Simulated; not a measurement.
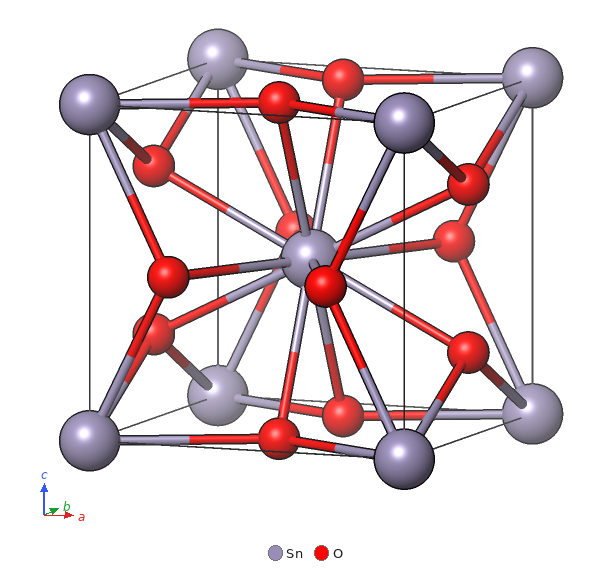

A ball-and-stick rendering, viewed slightly off an axis. One conventional unit cell is framed, with atoms on its boundary repeated. Cell: a = 4.22 Å, b = 4.22 Å, c = 4.22 Å, α = 90.00°, β = 90.00°, γ = 90.00°.

The structure comes from a structure type filled with these elements by a generator (whether the compound takes this form wasn't checked). Earlier steps of the study may have refined or changed the cell and positions. It went into a calculation with the program.

> Describe the arrangement of the atoms.

Chemical formula SnO$_{3}$. The symmetry is that of Pm-3n (No. 223), on a primitive cubic lattice. The structure is of the kind named Cr₃Si (A15) type. Content of the cell: 2 Sn, 6 O (Z = 2). Around each Sn lie twelve O at about 2.4 Å. O bonds to four Sn in a distorted tetrahedral arrangement at about 2.4 Å. The bonds build a three-dimensional framework.

Computational set-up: unnamed code, DFT PBE, scalar-relativistic, plane waves, PAW, a cutoff energy of 420 eV, a 10×10×10 k-point grid, Gaussian smearing of 0.1 eV, no spin polarisation.

> What is the electronic character?

No gap: in this calculation bands cross the Fermi level.

> What charge does Bader's analysis assign to each element?

Sn +2.44 e; O -0.81 e.

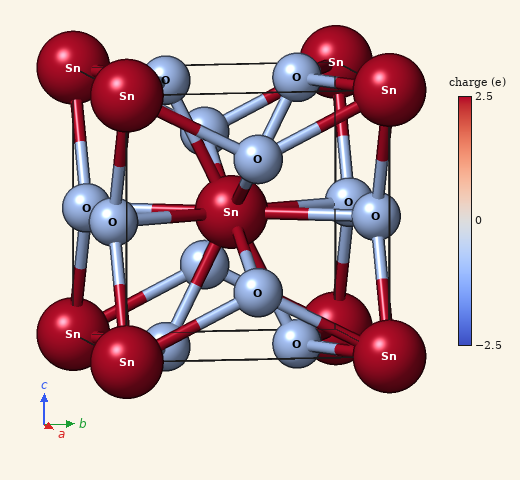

The atoms coloured by those charges. The run's cell of 8 atoms is drawn.

> Is this an equilibrium geometry for the method given?

Yes. All forces vanish to within 0.01 eV/Å. The pressure is 0.0 GPa, close to zero.

The PBE single point behind this (8 atoms in its input) needed 63 s on one thread of Intel Xeon Platinum 8375C (Ice Lake), with a peak memory of 0.55 GiB. Command: `dft run input.yaml --threads 1 --pin off --max-ram 2560MiB --backend cpu --events-out ev --progress --plain --runs-dir out`. The host was shared with other jobs. The program was a development build.
